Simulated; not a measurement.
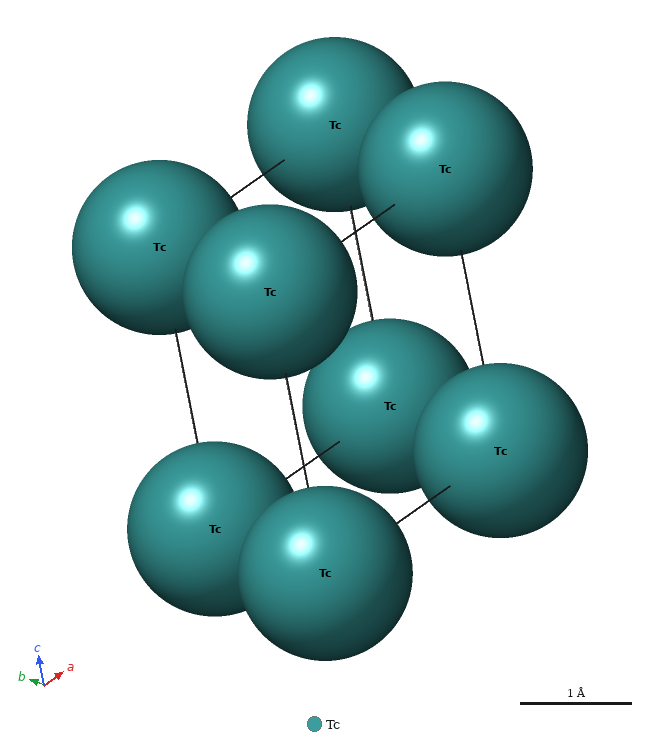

Structure drawing (spheres-only), viewed slightly off an axis. The simulation cell is outlined; an atom on or near a face, edge or corner is repeated at each equivalent position.

This input was run:
```yaml
crystal:
  lattice:
    - [0.0, 1.9363261565, 1.9363261565]
    - [1.9363261565, 0.0, 1.9363261565]
    - [1.9363261565, 1.9363261565, 0.0]
  atoms:
    - { symbol: Tc, position: [0.0, 0.0, 0.0] }
basis:
  ecutwfc: 600
  ecutrho_ratio: 5
kpoints:
  mp_grid: { grid: [18, 18, 18] }
hamiltonian:
  xc: r2scan
scf:
  occupations: { method: gaussian, width: 0.05 }
output:
  forces: true
  stress: true
  eigenvalues: true
```

Computational set-up: DFT r2SCAN, scalar-relativistic, plane waves, PAW, E_cut = 600 eV, k-point mesh 18×18×18, Gaussian smearing of 0.05 eV, no spin polarisation.

> Classify it as metallic or gapped, with the value.

No gap: in this calculation bands cross the Fermi level.

> Would the cell expand or shrink if it could?

The computed pressure is -5.1 GPa (stretched: it would shrink).

It goes back to a structure type filled with this element by a generator (whether the element takes this form wasn't checked). Earlier steps of the study may have refined or changed the cell and positions. It was the input of a calculation with the program.

At this level of theory the cell isn't at rest (stretched, at -5 GPa), so its distances can differ from those at equilibrium, the more so the softer the solid.

Time and hardware: the r2SCAN single point behind this took 2.5 s (wall time) on 2 threads (processor not recorded). The program was a development build.
